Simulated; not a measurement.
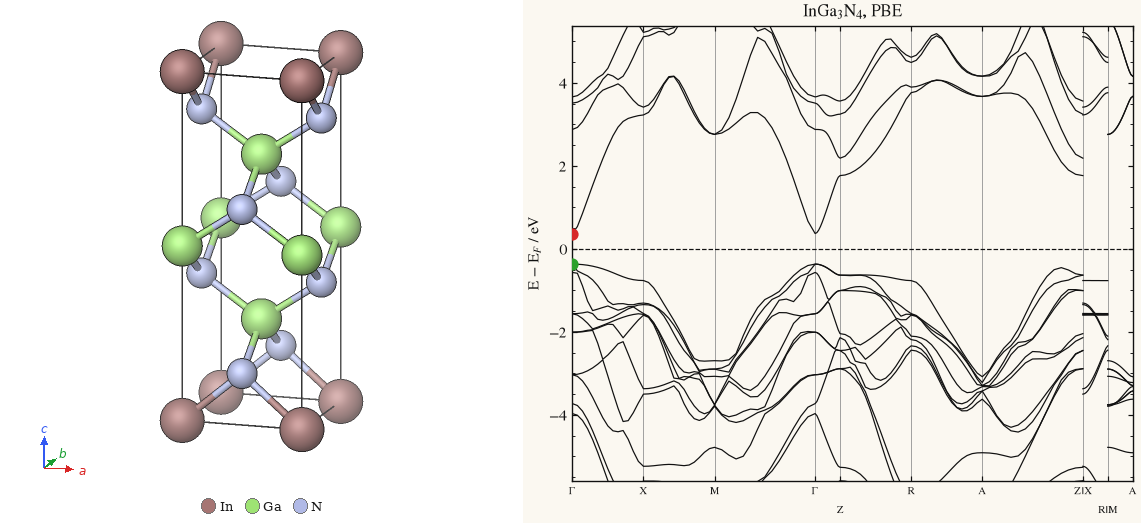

Band structure of InGa₃N₄, space group P-4m2 (No. 115), 8 atoms in the cell, beside the structure. Method: DFT PBE, scalar-relativistic, plane waves, PAW, no spin polarisation, 8×8×4 k mesh, 420 eV cutoff, Gaussian smearing of 0.02 eV. Energies are counted from the Fermi level.

The bands leave a gap. The gap along this path is 0.74 eV and direct: both edges lie at Γ. Two bands meet at the valence-band top at Γ: it is doubly degenerate (spin aside). The top valence band spans 2.7 eV and the lowest conduction band 3.8 eV. The direct gaps are 0.74 eV at Γ, 4.53 eV at R and 3.99 eV at X.

The structure is an invented one, so it need not be a known or stable phase.

The PBE single point behind this (8 atoms in its input) took 27 s of wall time on 4 threads of Intel Xeon 6975P-C (Granite Rapids), with a peak memory of 0.8 GiB. The host was shared, so the time is rough. The program was a development build.
